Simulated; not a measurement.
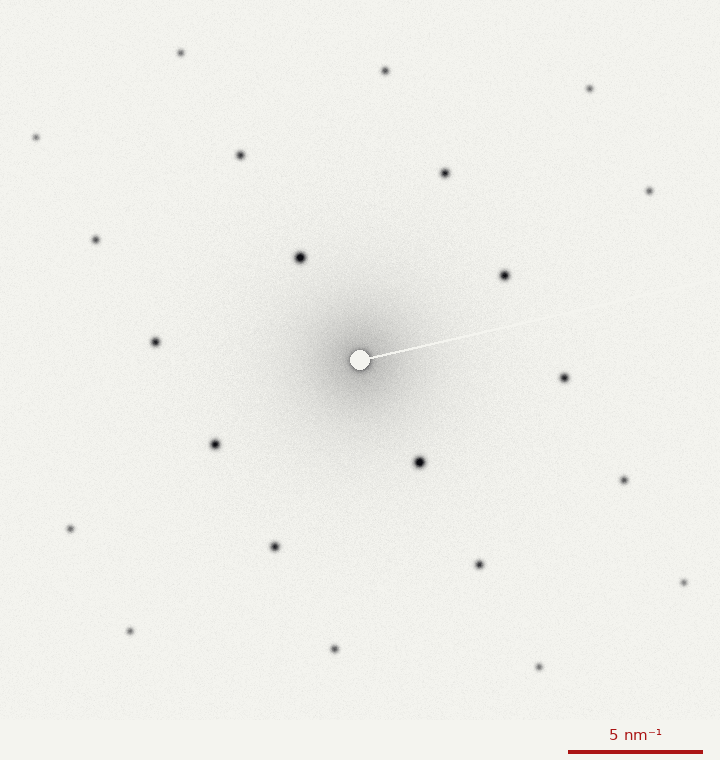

Simulated selected-area electron diffraction pattern (100 kV, kinematic approximation, thin crystal, B = 0.3 Å² for all atoms).

It belongs to Ag, space group Im-3m (No. 229), a = 3.183 Å. Structure: the end point of a relaxation with the program, DFT, LDA (PW92), plane waves (420 eV) with PAW, scalar-relativistic; the starting structure was generated, so it need not be a known form of this composition.

**Measure the pattern against the scale bar and name the zone.**

The spots form a rectangular net whose two shortest vectors correspond to d = 2.25 Å and 1.59 Å, 90.0° apart. They index as 1 -1 0 and 0 0 2, so the zone axis is ±[110] (or an equivalent direction of <110>).

Cost: the run behind this took 6 s of wall time on 2 threads of Arm Neoverse N1, with a peak memory of 0.29 GiB. The host was shared, so the time is rough. The program was a development build.
